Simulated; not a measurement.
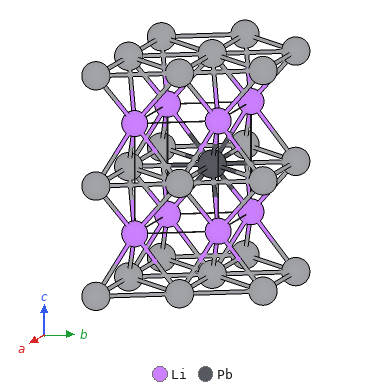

Ball-and-stick drawing of the structure, looking slightly off an axis. One conventional unit cell is framed, with atoms on its boundary repeated. Outside the box, the atoms bonded to those within are drawn, in fainter colours.

LiPb, space group P-6m2 (No. 187), a = 3.449 Å, b = 3.449 Å, c = 4.670 Å, α = 90.00°, β = 90.00°, γ = 120.00°. Its origin is a structure type filled with these elements by a generator (whether the compound takes this form wasn't checked). Earlier steps of the study may have refined or changed the cell and positions. A calculation with the program used it as input.

This one geometry was computed with an electronic-structure code (DFT, plane waves, PAW) at three levels of theory: r2SCAN, PBE and PBEsol.

**Which level gives the highest pressure at this volume, and what does that say about its equilibrium volume?**

Highest: PBE (0.0 GPa), which points to the largest equilibrium volume. Lowest, with the smallest volume: PBEsol (-1.6 GPa). Levels within 0.5 GPa of each other can't be told apart.

**How does the band gap change with the level of theory?**

All levels give a metal.

**Collect the results in a table.**

| level | cutoff (eV) | k-mesh of the run's cell | gap (eV) | pressure (GPa) |
| --- | --- | --- | --- | --- |
| r2SCAN | 500 | 18×18×12 | metal | -0.7 |
| PBE | 420 | 18×18×12 | metal | 0.0 |
| PBEsol | 420 | 18×18×12 | metal | -1.6 |

Gaps are taken on the k-mesh, the band path or extra points of each run.

Wall times with 2 atoms in the input: PBE single point, 55 s; PBEsol single point, 57 s; r2SCAN single point, 1.9 min. They ran on one thread of Arm Neoverse V1. Launch command: `dft run input.yaml --threads 1 --pin off --max-ram 2048MiB --backend cpu --events-out ev --progress --plain --runs-dir out`. This isn't a like-for-like benchmark. The hosts were shared, so the times are rough. The program was a development build.
